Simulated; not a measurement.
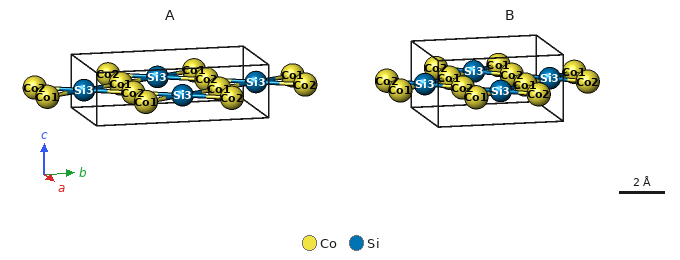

Two geometries of a crystal of Co₂Si (a generated structure, set up in Cmmm) (coarse preliminary run), drawn at one scale. One is the start of a relaxation, the other its converged end. A ball-and-stick model of the conventional cell (2 times the calculation's cell), seen slightly off an axis. Lengths and directions refer to the drawn axes.

Computed with DFT PBE, scalar-relativistic, plane waves, PAW. Set-up: plane-wave cutoff 420 eV; k-point mesh 4 × 4 × 6; occupations gaussian; smearing width 0.1 eV; collinear spin; cell and atoms relaxed; force threshold 0.04 eV/Å; at most 70 steps.

**Which of the two is the end point?**

Structure A is the relaxed one. After 11 accepted moves (14 points after the start) the energy has fallen by 3.736 eV per cell of the calculation. All forces vanish by symmetry, so only the cell relaxes. The pressure goes from 43.04 to 0.16 GPa. At 3 points the geometry stayed and the basis and grid were re-selected for the new cell (energy shift of 0.270 eV per cell of the calculation at most each time). No atom moves by more than 0.005 Å relative to the cell. The drawn cell changes as follows: a 4.913 → 4.603 Å (−6.3 %), b 5.816 → 8.005 Å (+37.6 %), c 3.049 → 2.437 Å (−20.1 %); the volume changes by +3.1 %. Among the contacts that change: Si3–Si3 3.049 → 2.437 Å, Co1–Co1 3.049 → 2.437 Å, Co1–Si3 1.903 → 2.309 Å, Co1–Co2 2.456 → 2.301 Å. Bond angles that change, for instance: Co1–Si3–Co2 80.4° → 59.8°, Co1–Si3–Co2 99.6° → 120.2°, Co2–Co1–Si3 130.2° → 119.9°. The space group stays Cmmm (No. 65). The run took 84 s on 1 thread of Arm Neoverse V1, on a shared host, peak memory 0.34 GiB.

Limits of the set-up: the k-point mesh may be coarse for a cell with partly filled bands.
